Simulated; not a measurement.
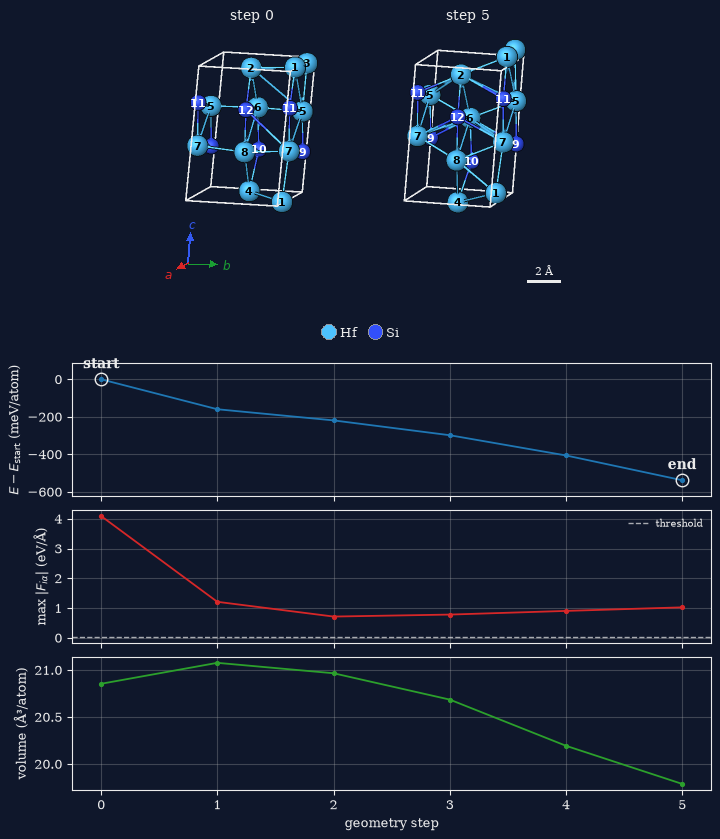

First and last geometry of a relaxation of solid Hf2Si (a generated structure, set up in P1) (coarse preliminary run), with the history of the run. Style: ball-and-stick. Shown: the cell of the calculation, slightly off an axis.

The calculation used an electronic-structure code, DFT PBE, scalar-relativistic, plane waves, PAW. Set-up: plane-wave cutoff 420 eV; k-point mesh 4 × 4 × 4; occupations gaussian; smearing width 0.2 eV; no spin polarisation; cell and atoms relaxed; force threshold 0.025 eV/Å; at most 60 steps.

Q: Read the history and describe the run.

A: The run was cut off at its time limit before the relaxation converged, so the last structure is only a point on the way. The energy falls by 538 meV per atom in 5 geometry steps. Largest force component: 4.1 eV/Å at the start, 1 eV/Å at the end. The pressure goes from 4.45 to 1.57 GPa. Hf3 moves most relative to the cell: 0.77 Å along [0 −1 3]. Largest moves by element: Hf 0.77 Å, Si 0.76 Å. The drawn cell changes as follows: a 5.520 → 5.486 Å (−0.6 %), b 5.796 → 5.483 Å (−5.4 %), c 8.338 → 8.434 Å (+1.1 %), α 90.9° → 92.6°, γ 89.4° → 86.0°; the volume changes by −5.1 %. Near-neighbour distances that change, for instance: Hf4–Hf5 4.333 → 2.934 Å, Hf3–Si10 3.974 → 2.805 Å, Hf6–Hf7 4.612 → 3.562 Å, Hf2–Si11 3.863 → 2.854 Å. New near contacts form: Hf1–Hf8 (4.16 → 3.37 Å), Hf1–Hf8 (4.25 → 3.27 Å), Hf2–Si11 (3.86 → 2.85 Å), Hf3–Si10 (3.97 → 2.81 Å). Among the angles between lasting bonds that change: Hf8–Si10–Hf8 168.6° → 157.7°, Hf6–Si12–Hf6 169.2° → 159.2°, Hf4–Si12–Hf6 64.0° → 72.4°. The space group stays P1 (No. 1). Cost: 6.5 min on 1 thread of AMD EPYC 9R45 96-Core Processor (Zen 5), with other jobs on the host, peak memory 1.1 GiB.
